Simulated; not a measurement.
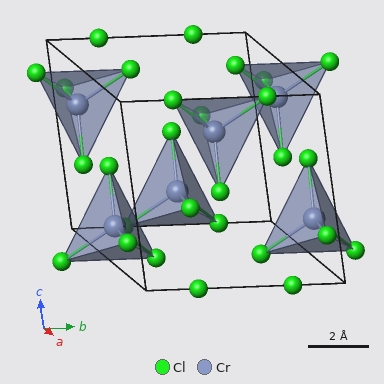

This polyhedral model is shown slightly off an axis. Atoms at the boundary of the conventional unit cell (the box) are drawn once for each face, edge or corner they touch. Some atoms of the next cells are drawn as well. Cell: a = 11.86 Å, b = 6.80 Å, c = 7.00 Å, α = 90.00°, β = 125.69°, γ = 90.00°.

The picture shows a generated cell, made by putting these elements into a known structure type (the compound may or may not exist in this form); the geometry isn't optimised. A calculation with the program used it as input.

> Give a description of the structure.

The compound is CrCl3. Space group C2/m (No. 12), lattice base-centred monoclinic. Counting shared atoms by their share gives 4 Cr, 12 Cl, or 16 atoms. The polyhedra are CrCl4 tetrahedra; they share edges. Each Cr atom is coordinated by four Cl in a distorted tetrahedral arrangement at about 2.1 to 2.3 Å. Cl takes three kinds of site: 4g with two Cr in a bent arrangement at about 2.3 Å; 4i with one Cr at about 2.1 Å; 4i with one Cr at about 2.1 Å. The bonds build separate Cr2Cl6 groups.

Computational set-up: unnamed code, DFT, PAW plane waves, PBE, 420 eV cutoff, k-points about 0.38 Å⁻¹ apart, Fermi-Dirac smearing of 0.1 eV, spinor wavefunctions.

> Which atoms carry magnetic moments in this run, and how do they order?

The state reached is ferromagnetic. Sizes: Cr 2.5 μB; net moment 6.0 μB in the run's cell of 8 atoms.

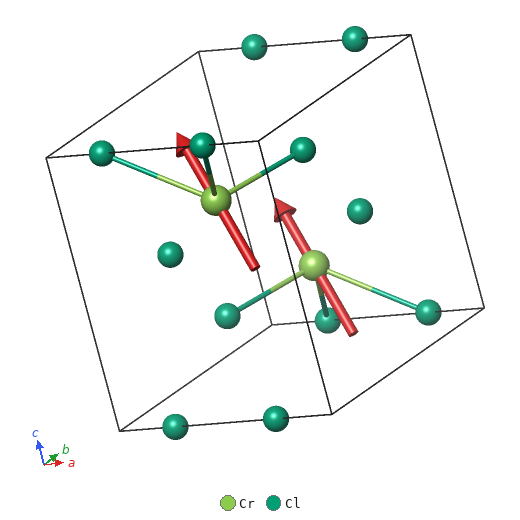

Site moments above 0.25 μB as arrows, small induced ones on non-metal atoms left out (red along the largest or up, blue against, purple across). The run's cell of 8 atoms is drawn, so axes and origin can differ from the first picture.

> How large a gap does the method give, if there is one?

A metal: bands cross the Fermi level.

> How charged are the atoms, by the Bader scheme?

Cr +1.46 e; Cl -0.50 to -0.47 e.

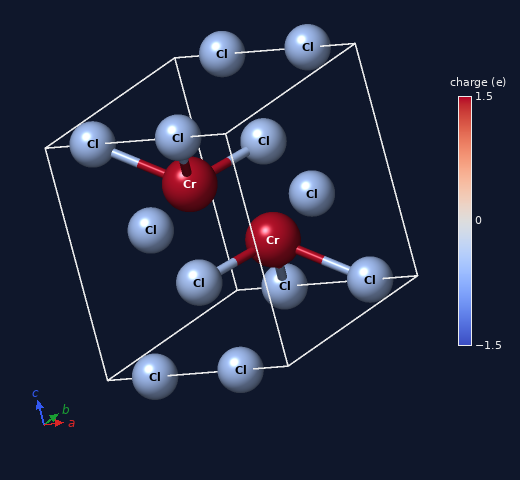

The atoms coloured by those charges. The run's cell of 8 atoms is drawn, so axes and origin can differ from the first picture.

> Is the structure in equilibrium?

No. The largest force is 1.20 eV/Å, on Cl. The pressure is 3.6 GPa, so the cell would expand. The stress isn't hydrostatic: its largest component is 5.1 GPa in size.

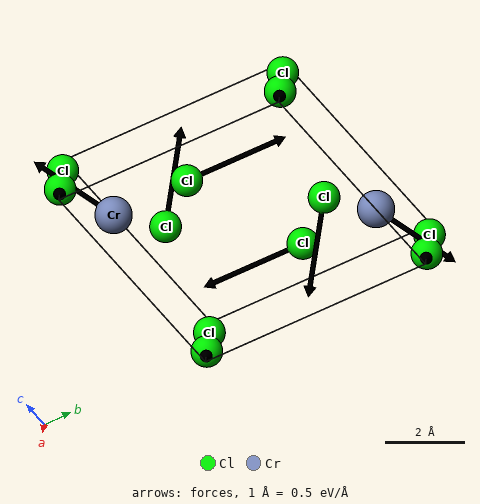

The forces as arrows. The run's cell of 8 atoms is drawn, so axes and origin can differ from the first picture.

The run behind this (8 atoms in its input) took 26 s on 4 threads (processor not recorded). The program was a development build.
